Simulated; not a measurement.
# Geometry relaxation of Ti2Si3 (part 2 of 2)

Ti2Si3 (5 atoms in the cell); DFT PBE, scalar-relativistic, plane waves, PAW, no spin polarisation; cutoff 420 eV, 10×10×8 k-mesh, Gaussian smearing of 0.1 eV. The structure was made by a generator, so it may or may not be a known phase.

Geometry of the input (Å; fractional positions):
```
4.1042  0.0000  0.0000
0.0000  4.1042  0.0000
0.0000  0.0000  5.3742
Ti 0.0000  0.5000  0.1630
Ti 0.5000  0.0000  0.1630
Si 0.0000  0.0000  0.4377
Si 0.0000  0.5000  0.6868
Si 0.5000  0.0000  0.6868
```

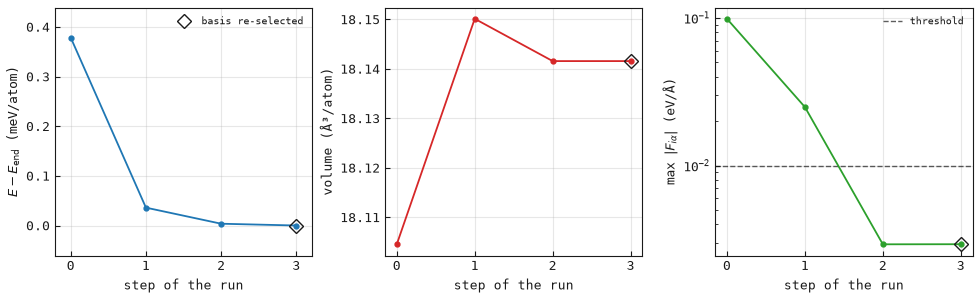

*Progress of the relaxation, step by step (the first geometry is step 0 here and step 1 in the log).*

After 2 geometry steps the energy has fallen by 0.4 meV per atom. Largest force component: 0.099 eV/Å at the start, 0.0029 eV/Å at the end. The pressure goes from 0.01 to 0.02 GPa. The largest moves relative to the cell, 0.009 Å, are those of Si4 and Si5. By element the largest moves are Si 0.009 Å, Ti 0.008 Å. A last SCF at the same geometry on a re-selected plane-wave basis shifts the energy by next to nothing (0.0 meV per atom). (Atoms are counted from 1 in the order of the input.)

```
basis re-selected at this cell: Δ(F+E_penalty+E_count) = -1.814e-5 eV, ΔP = +0.000 GPa vs the last step (what re-selecting the basis moved, of the pressure what is left beyond the Pulay correction that the steps carried, after the strain that the cell walked since its last selection, with what the two solves' SCF thresholds leave and, on support functions, any second-order correction that the steps lacked; it is no measure of the basis error at this ecutwfc). This SCF's stress stands 3.08e-2 GPa from its target on what of the cell is left free (relax.cell.stress_tol is 5.00e-2 GPa) and its largest allowed force component is 2.93e-3 eV/Å (relax.f_tol is 1.00e-2 eV/Å): within both
SCF converged after 9 iterations
Free energy (F): -6905.063534 eV
Harris-Foulkes:  -6905.063534 eV  (|F-HF|=1.82e-12)
Internal energy: -6905.032995 eV  (E = F + TS)
E sigma→0 (E₀):  -6905.048265 eV
Entropy (-TS):   -0.030539 eV (-6.108 meV/atom)
Fermi energy:    9.568269 eV
--- Per-component energies (eV) ---
  E_band       = -356.894549
  E_kinetic    = 666.570030
  E_local      = -2504.608921  (includes V_loc(G=0)·N_el)
  E_nonlocal   = 96.069647
  E_hartree    = 1059.630843
  E_xc         = -360.817176
  E_vxc        = -384.444333  (∫ρ·V_xc dr)
  E_paw        = -3633.517036  (= ΣΔE_a)
  E_vpaw       = -349.742913  (= ΣTr[D̂ρ^β])
  E_aug_tail   = 0.000255  (compensation charges beyond the density's cutoff)
  E_ewald      = -2228.360638
  E_smearing   = -0.030539  (= −TS)
  E_closure    = -0.000000  (closes the sum)
  Σ components = -6905.063534   (vs F -6905.063534, Δ=0.00e0)
--- Forces (eV/Å), atoms counted from 1 ---
  atom   1  Ti     0.00000000     0.00000000    -0.00215663
  atom   2  Ti     0.00000000     0.00000000    -0.00215663
  atom   3  Si    -0.00000000    -0.00000000     0.00293241
  atom   4  Si     0.00000000    -0.00000000     0.00069030
  atom   5  Si    -0.00000000    -0.00000000     0.00069030
  max |Σ_I F_I| component: 2.43e-7 eV/Å
--- Stress (GPa, compression-positive) ---
        0.012547       0.000000       0.000000
        0.000000       0.012547       0.000000
        0.000000       0.000000       0.030787
  P = ⅓ Tr σ = 0.0186 GPa (0.186 kbar)
--- Band table (eV; the first three rows and the last of 105) ---
  k-point 0: bands = ["-47.2063", "-47.1253", "-23.5904", "-23.5904", "-23.5548", "-23.4713", "-23.2747", "-23.2747", "-2.4427", "3.3230", "4.8262", "5.5298", "5.6062", "5.6062", "7.7088", "8.6295", "8.6295", "8.7231", "9.5796", "10.7261", "10.8920", "11.3502", "11.3502"]
  k-point 1: bands = ["-47.2063", "-47.1253", "-23.5904", "-23.5904", "-23.5550", "-23.4714", "-23.2747", "-23.2747", "-2.4057", "3.0788", "4.8989", "5.5612", "5.5612", "5.7319", "7.7628", "8.7281", "8.7823", "8.7823", "9.6234", "10.1719", "10.8470", "11.2957", "11.2957"]
  k-point 2: bands = ["-47.2063", "-47.1253", "-23.5904", "-23.5904", "-23.5555", "-23.4717", "-23.2747", "-23.2747", "-2.3114", "2.6008", "5.0968", "5.4623", "5.4623", "6.1067", "7.8707", "8.7403", "9.1934", "9.1934", "9.2962", "9.6270", "10.9487", "11.1642", "11.1642"]
  k-point 104: bands = ["-47.1651", "-47.1651", "-23.6711", "-23.6056", "-23.5121", "-23.5121", "-23.2620", "-23.2269", "0.4161", "1.6764", "1.6764", "5.0784", "5.6232", "5.8380", "5.8380", "8.8842", "8.8842", "9.3855", "9.5431", "10.4530", "10.9667", "10.9667", "11.1432"]
--- Relaxed structure (3 steps of the walk, 3 accepted, 1 SCFs on fresh bases) ---
  F+E_penalty+E_count = -6905.06353390 eV   max|allowed force component| = 2.932e-3 eV/Å   (the final SCF, on the basis selected at the relaxed cell)
  cell:  # Å, volume = 90.7079 Å³
    - [4.115804581658446, 0.0, -2.218104489683215e-32]
    - [0.0, 4.115804581658446, 0.0]
    - [-2.904484682640546e-32, 0.0, 5.354704514617287]
  atoms:
    - { symbol: Ti, position: [-3.040829022351337e-33, 0.5, 0.16446520673298023] }
    - { symbol: Ti, position: [0.5, 0.0, 0.16446520673298023] }
    - { symbol: Si, position: [2.4401714376893443e-34, 0.0, 0.4384228386491807] }
    - { symbol: Si, position: [3.0595995718720253e-33, 0.5, 0.6849894739924294] }
    - { symbol: Si, position: [0.5, 0.0, 0.6849894739924294] }
```

Trajectory as extended XYZ (Å, eV, eV/Å), 4 frames, from step=1 to step=4:
```
5
Lattice="4.1042 0.0000 0.0000 0.0000 4.1042 0.0000 0.0000 0.0000 5.3742" Properties=species:S:1:pos:R:3:forces:R:3 step=1 energy=-6905.06164 pressure_GPa=0.01
Ti    0.0000    2.0521    0.8762    0.0000   0.0000   0.0723
Ti    2.0521    0.0000    0.8762    0.0000   0.0000   0.0723
Si    0.0000    0.0000    2.3525    0.0000   0.0000   0.0529
Si    0.0000    2.0521    3.6908    0.0000   0.0000  -0.0987
Si    2.0521    0.0000    3.6908    0.0000   0.0000  -0.0987
5
Lattice="4.1133 0.0000 0.0000 0.0000 4.1133 0.0000 0.0000 0.0000 5.3639" Properties=species:S:1:pos:R:3:forces:R:3 step=2 energy=-6905.06335 pressure_GPa=-0.08
Ti    0.0000    2.0566    0.8808    0.0000   0.0000   0.0063
Ti    2.0566    0.0000    0.8808    0.0000   0.0000   0.0063
Si    0.0000    0.0000    2.3499    0.0000   0.0000   0.0249
Si    0.0000    2.0566    3.6764    0.0000   0.0000  -0.0188
Si    2.0566    0.0000    3.6764    0.0000   0.0000  -0.0188
5
Lattice="4.1158 0.0000 0.0000 0.0000 4.1158 0.0000 0.0000 0.0000 5.3547" Properties=species:S:1:pos:R:3:forces:R:3 step=3 energy=-6905.06352 pressure_GPa=0.02
Ti    0.0000    2.0579    0.8807    0.0000   0.0000  -0.0021
Ti    2.0579    0.0000    0.8807    0.0000   0.0000  -0.0021
Si    0.0000    0.0000    2.3476    0.0000   0.0000   0.0029
Si    0.0000    2.0579    3.6679    0.0000   0.0000   0.0007
Si    2.0579    0.0000    3.6679    0.0000   0.0000   0.0007
5
Lattice="4.1158 0.0000 0.0000 0.0000 4.1158 0.0000 0.0000 0.0000 5.3547" Properties=species:S:1:pos:R:3:forces:R:3 step=4 energy=-6905.06353 pressure_GPa=0.02
Ti    0.0000    2.0579    0.8807    0.0000   0.0000  -0.0022
Ti    2.0579    0.0000    0.8807    0.0000   0.0000  -0.0022
Si    0.0000    0.0000    2.3476    0.0000   0.0000   0.0029
Si    0.0000    2.0579    3.6679    0.0000   0.0000   0.0007
Si    2.0579    0.0000    3.6679    0.0000   0.0000   0.0007
```

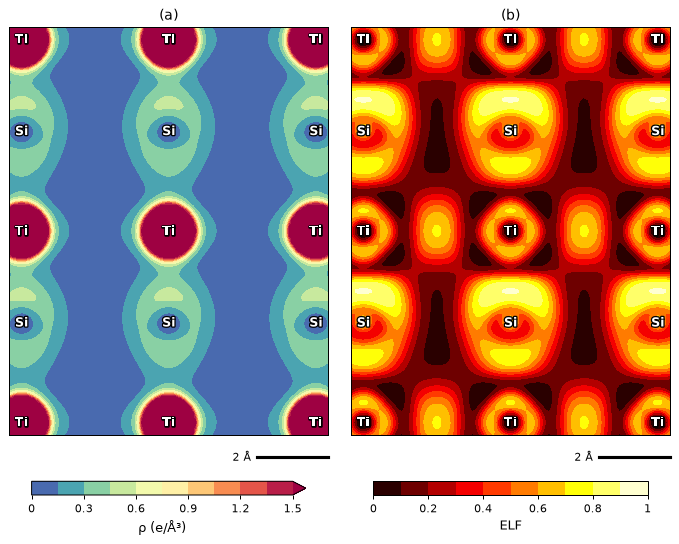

*(a) valence charge density (pseudo); (b) electron localisation function on the (010) plane of the conventional cell.*

The section cuts through Ti and Si sites. Ti–Si (2.57 Å): the density is about 0.34 e/Å³ at the midpoint; the ELF is about 0.55 at the midpoint. Ti–Si (2.79 Å): the density is about 0.26 e/Å³ at the midpoint; the ELF is about 0.45 at the midpoint. Away from the nuclei the density in this plane falls to 0.04 e/Å³ at its lowest.  The strong features right at Ti lie inside the PAW spheres (semicore, d or f shells) and say nothing about bonding. The fields are those of the smooth PAW valence density.

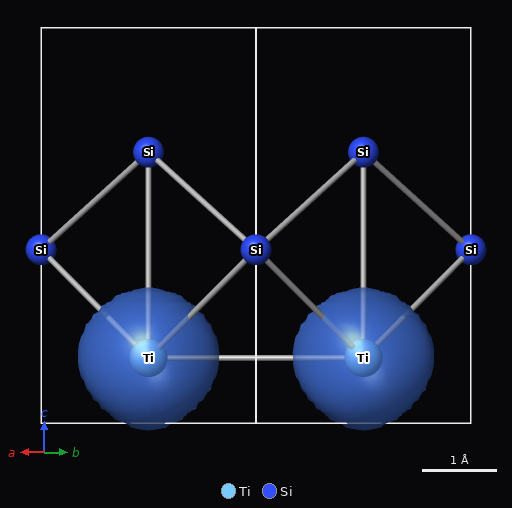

*Isosurface of the valence electron density at 0.5 e/Å³ (blue), seen along [110]. Sticks mark near contacts. The outline is the cell set on symmetry axes.*

At this value the density breaks into separate islands; it holds about 50 % of the electrons treated as valence (semicore included). It is pinched off along the Si–Si (2.45 Å), Ti–Si (2.53 Å), Ti–Ti (2.91 Å) and Ti–Si (2.57 Å) contacts. On the grid the lowest density along these lines, outside the cores, is 0.43 e/Å³ (Si–Si, 2.45 Å), 0.34 e/Å³ (Ti–Si, 2.53 Å), 0.21 e/Å³ (Ti–Ti, 2.91 Å) and 0.34 e/Å³ (Ti–Si, 2.57 Å).

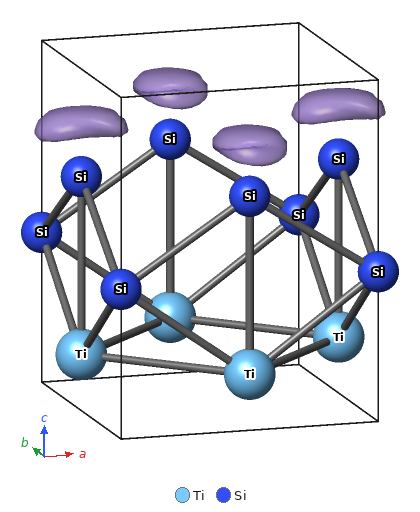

*Isosurface of the ELF at 0.85 (purple), seen slightly off an axis. Only the valence region is drawn (cores and ρ < 0.01 e/Å³ removed). Sticks mark near contacts. The outline is the cell set on symmetry axes.*

The ELF exceeds this value in two lobes of the valence shell of Si pointing towards Ti, counted in one cell of 5 atoms.  Values along some short contacts: Ti–Si (2.53 Å): the ELF is about 0.40 at the midpoint.

Results in brief:

```tsv
quantity	value
outcome	converged
space group (tolerance 0.01 Å)	P4mm (99)
electrons treated	36
free energy	−6905.0635 eV
Fermi energy	9.568 eV
gap on the k-point mesh	none (metallic)
pressure	0.02 GPa
final volume	90.71 Å³
largest force (length of the vector) at the end	0.003 eV/Å
final cell	a = 4.116 Å, b = 4.116 Å, c = 5.355 Å, α = 90.00°, β = 90.00°, γ = 90.00°
wall time	3.1 min
peak memory	0.5 GiB
```

Hardware: one thread of Intel Xeon at 2.5 GHz (Skylake/Cascade Lake). The host was shared, and the program was a development build.
